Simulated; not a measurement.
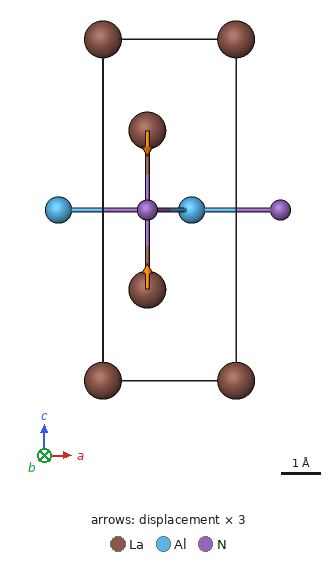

This is a relaxation of crystalline La3AlN (a generated structure, set up in P-6m2) (coarse preliminary run). The starting structure is drawn; orange arrows show the displacements (the part carried along by the change of the cell is left out), magnified 3 times.

The picture is a ball-and-stick view of the cell of the calculation, seen along the b axis.

Computed with DFT PBE, scalar-relativistic, plane waves, PAW. Set-up: plane-wave cutoff 420 eV; k-point mesh 6 × 6 × 2; occupations gaussian; smearing width 0.1 eV; no spin polarisation; cell and atoms relaxed; force threshold 0.04 eV/Å; at most 70 steps.

Question: Which element moves most?

Answer: Lanthanum: up to 0.23 Å, against 0.00 Å for aluminium.

Question: What happened in the run?

Answer: Over 8 accepted moves (10 points after the start) the energy falls by 460 meV per atom. Largest force component: 2.5 eV/Å at the start, 0.013 eV/Å at the end. The pressure goes from 10.22 to −0.30 GPa. At 2 points the geometry stayed and the basis and grid were re-selected for the new cell (energy shift of 22.7 meV per atom at most each time). The largest moves relative to the cell, 0.23 Å, are those of La atoms. Al and N stay in place. The volume changes by +8.6 %, with a = b 3.984 → 3.634 Å (−8.8 %), c 8.841 → 11.534 Å (+30.5 %). Among the contacts that change: La–La 3.295 → 3.918 Å, La–N 2.061 → 2.459 Å, Al–N 2.300 → 2.098 Å, Al–La 3.088 → 3.232 Å. The space group stays P-6m2 (No. 187). The run took 2.9 min on 1 thread of Intel(R) Xeon(R) Processor @ 2.50GHz (Skylake/Cascade Lake) (shared host), peak memory 0.4 GiB.
